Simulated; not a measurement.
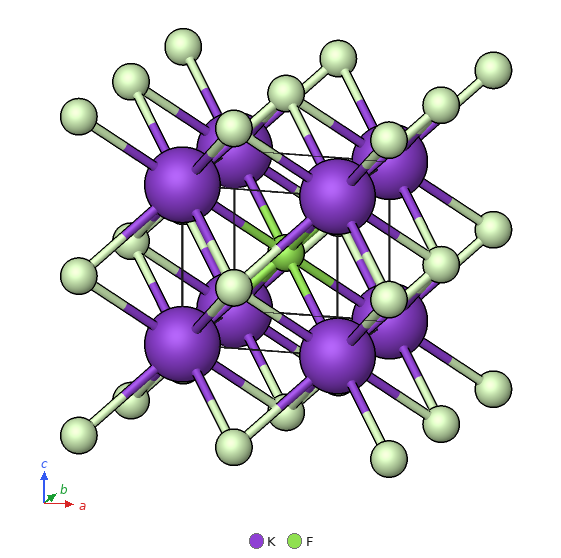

View slightly off an axis, drawn as a ball-and-stick model. Atoms at the boundary of the conventional unit cell (the box) are drawn once for each face, edge or corner they touch. Every bond is drawn to its end, so some atoms lie outside the box, in fainter colours.

KF, caesium chloride (CsCl, B2) type, space group Pm-3m (No. 221), a = 3.179 Å, b = 3.179 Å, c = 3.179 Å, α = 90.00°, β = 90.00°, γ = 90.00°. Provenance: a structure type filled with these elements by a generator (whether the compound takes this form wasn't checked). Earlier steps of the study, as a rule a relaxation of our own, may have changed the cell and positions, so they can lie some per cent off the listed ones. It went into a calculation with the program.

This one geometry was computed with an electronic-structure code (DFT, plane waves, PAW) at six levels of theory: dielectric-dependent PBE0 (fraction 1/eps_inf of PBE), r2SCAN0, HSE06, PBE0, PBE and LDA. It was relaxed beforehand with r2SCAN.

Q: Which level gives the highest pressure at this volume, and what does that say about its equilibrium volume?

A: Highest: PBE (2.9 GPa), which points to the largest equilibrium volume. Lowest, with the smallest volume: LDA (-3.8 GPa). Levels within 0.5 GPa of each other can't be told apart.

Q: How does the band gap change with the level of theory?

A: LDA: a gap of 6.46 eV, indirect; PBE: a gap of 6.82 eV, indirect; HSE06: a gap of 8.92 eV, indirect; PBE0: a gap of 9.68 eV, indirect; r2SCAN0: a gap of 10.27 eV, indirect; dielectric-dependent PBE0 (fraction 1/eps_inf of PBE): a gap of 12.12 eV, indirect.

Q: Collect the results in a table.

A:
| level | cutoff (eV) | k-mesh of the run's cell | gap (eV) | pressure (GPa) |
| --- | --- | --- | --- | --- |
| dielectric-dependent PBE0 (fraction 1/eps_inf of PBE) | 420 | 6×6×6 | 12.12 | 0.3 |
| r2SCAN0 | 500 | 6×6×6 | 10.27 | -0.6 |
| HSE06 | 420 | 6×6×6 | 8.92 | 1.6 |
| PBE0 | 420 | 6×6×6 | 9.68 | 1.5 |
| PBE | 420 | 8×8×8 | 6.82 | 2.9 |
| LDA | 420 | 8×8×8 | 6.46 | -3.8 |

Gaps are taken on the k-mesh, the band path or extra points of each run.

Cost: 6 timed runs behind this (inputs of 2 atoms) needed 0.78 to 42 s of wall time each (median 33 s), on 2 threads of Arm Neoverse V1. For example: LDA single point, 0.78 s; PBE band structure, 1.1 s; PBE0 single point, 33 s; HSE06 single point, 33 s; r2SCAN0 single point, 42 s. Launch command: `dft run input.yaml --threads 2 --pin off --max-ram 2211MiB --backend cpu --events-out ev --progress --plain --runs-dir out`. This isn't a like-for-like benchmark. The hosts were shared, so the times are rough. The program was a development build.
